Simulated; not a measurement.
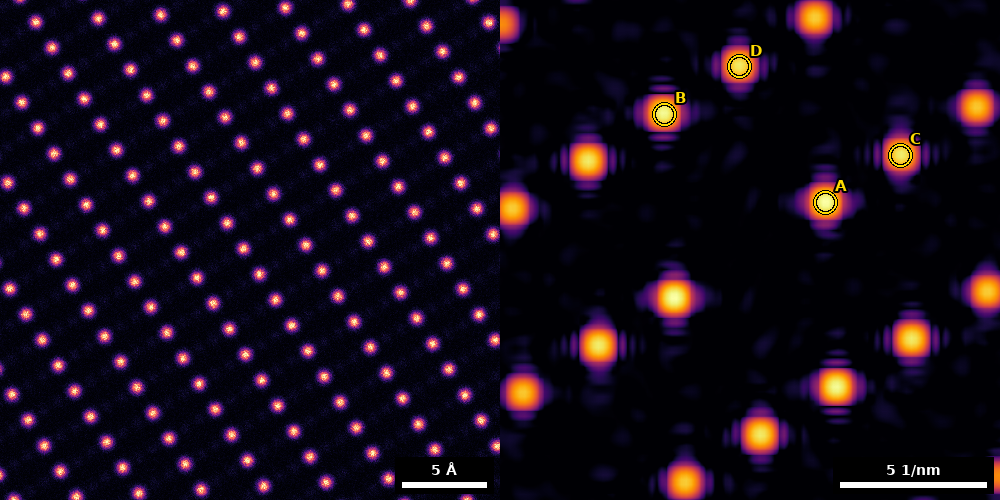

Dark-field STEM-like image of a crystal. The image is simulated as a sum over atoms of Z^1.7, blurred by a 0.57 Å probe (no channelling). Shot noise was added.

The right panel is the modulus of the image's Fourier transform on a logarithmic scale.

### Which lattice spacings do the marked spots stand for, and what angle do A and B enclose?

A: 3.3 Å, B: 1.8 Å, C: 1.6 Å, D: 1.6 Å; A and B enclose about 90°.

The crystal is BaF2 (I4/mmm, No. 139) along [101]; the spots are (-1 0 1), (0 -2 0), (-2 0 2) and (-1 -2 1). Structure: the end point of a relaxation at fixed volume with DFT PBEsol, scalar-relativistic, plane waves, PAW; the starting structure was generated, so it need not be a known form of this composition.

The PBEsol fixed-volume relaxation behind this (3 atoms in its input) needed 29 s on 4 threads (processor not recorded). The program was a development build.
